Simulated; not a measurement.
Au₂S

The calculation's input:

```
crystal:
  lattice:
    - [4.5842480514, 0.0, 0.0]
    - [-2.2921240257, 3.9700752698, 0.0]
    - [0.0, 0.0, 5.5719786877]
  atoms:
    - { symbol: Au, position: [0.6666666667, 0.3333333333, 0.25] }
    - { symbol: Au, position: [0.3333333333, 0.6666666667, 0.75] }
    - { symbol: Au, position: [0.0, 0.0, 0.0] }
    - { symbol: Au, position: [0.0, 0.0, 0.5] }
    - { symbol: S, position: [0.6666666667, 0.3333333333, 0.75] }
    - { symbol: S, position: [0.3333333333, 0.6666666667, 0.25] }
kpoints:
  mp_grid: { grid: [6, 6, 4] }
hamiltonian:
  xc: r2scan
  dispersion: rvv10
scf:
  occupations: { method: fermi_dirac, width: 0.03 }
relax:
  f_tol: 0.01
  cell: {}
  max_steps: 120
output:
  write_density: true
  write_potential: true
  elf: true
  volumetric_format: npy
```

Command:

```sh
dft run input.yaml --threads 2 --pin off --max-ram 2211MiB --backend cpu --events-out ev --progress --plain --runs-dir out
```

Below, planes, directions and counts refer to the conventional cell (a = 4.66 Å, b = 4.66 Å, c = 5.55 Å, α = 90.00°, β = 90.00°, γ = 120.00°).

The fields are those of the relaxed geometry.

Space group P6₃/mmc; a cell that goes back to a database of computed crystals (as listed there, or changed since), not necessarily the ambient phase; started from the Cs2Pt-194 prototype, which need not be the ambient phase.

Computed with an electronic-structure code, DFT, r2SCAN+rVV10, plane waves, PAW.

> What will maps of the valence pseudo-density and electron localisation function show?

Au–S (2.77 Å): the density is about 0.29 e/Å³ at the midpoint; the ELF peaks at about 0.85 in the valence shell of S, 0.8 Å from its nucleus, and drops to about 0.20 between the two atoms.

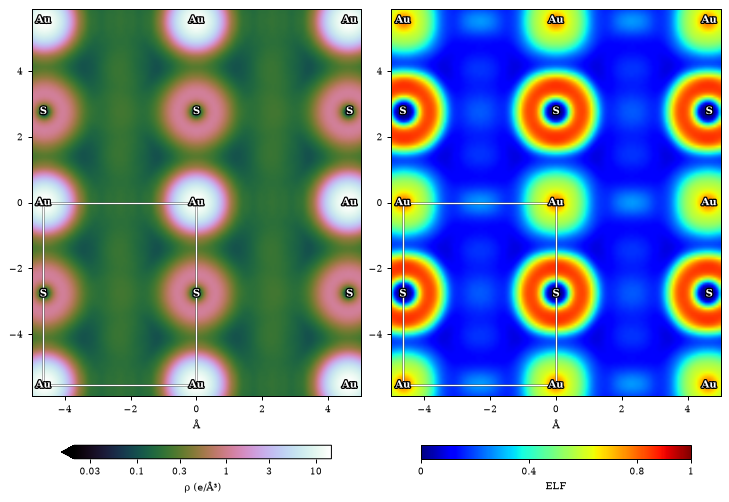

Computed valence pseudo-density and electron localisation function on the (100) plane of the conventional cell, in this order. 

Core electrons are frozen (PAW), and the valence fields are smoothed inside the atomic spheres.

Time and hardware: the r2SCAN+rVV10 relaxation behind this (6 atoms in its input) took 51 s of wall time on 2 threads of Intel Xeon Platinum 8488C (Sapphire Rapids), with a peak memory of 0.86 GiB. The host was shared with other jobs. The program was a development build.
